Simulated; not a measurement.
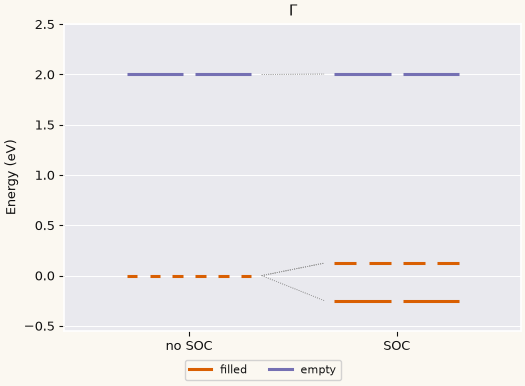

Levels at Γ, each bar one state with spin counted. Zero is the valence top without spin-orbit coupling, and the two sets are aligned on the mean of the six top valence states at Γ.

System: zincblende ZnSe, space group F-43m (No. 216), 2 atoms in the primitive cell, relaxed with r2SCAN, then under −1 % hydrostatic strain; cubic a = 5.608 Å. Run without spin-orbit coupling: r2SCAN, built-in PAW set, 8×8×8 k mesh, 500 eV cutoff, fixed occupations. Run with it: r2SCAN, built-in PAW set, 8×8×8 k mesh, 500 eV cutoff, fixed occupations. Neither carries moments.

Question: How does spin-orbit coupling split the valence top at Γ?

Answer: The threefold valence top at Γ (six states with spin) splits into a fourfold level on top and a twofold one 0.37 eV below it, the split-off level.

Question: What happens to the direct gaps?

Answer: The vertical gap goes from 2.00 to 1.88 eV at Γ. A third of the splitting is 0.12 eV, which accounts for the change at Γ: the fourfold level rises by about that much.

Question: And the smallest gap over all k points computed?

Answer: It narrows from 2.00 eV (valence top at Γ, conduction bottom at Γ) to 1.88 eV.

The PAW data sets were made with another functional. LDA, GGA and most meta-GGA functionals understate gaps.

Time and hardware: of two timed runs behind this (inputs of 2 atoms), the shorter needed 2.5 s of wall time and the longer 6 s, on 2 threads of AMD EPYC 7R13 (Zen 3), plus one NVIDIA H100 GPU for one of the runs. For example: r2SCAN single point, 2.5 s on 2 threads. The hosts were shared, so the times are rough. The program was a development build.
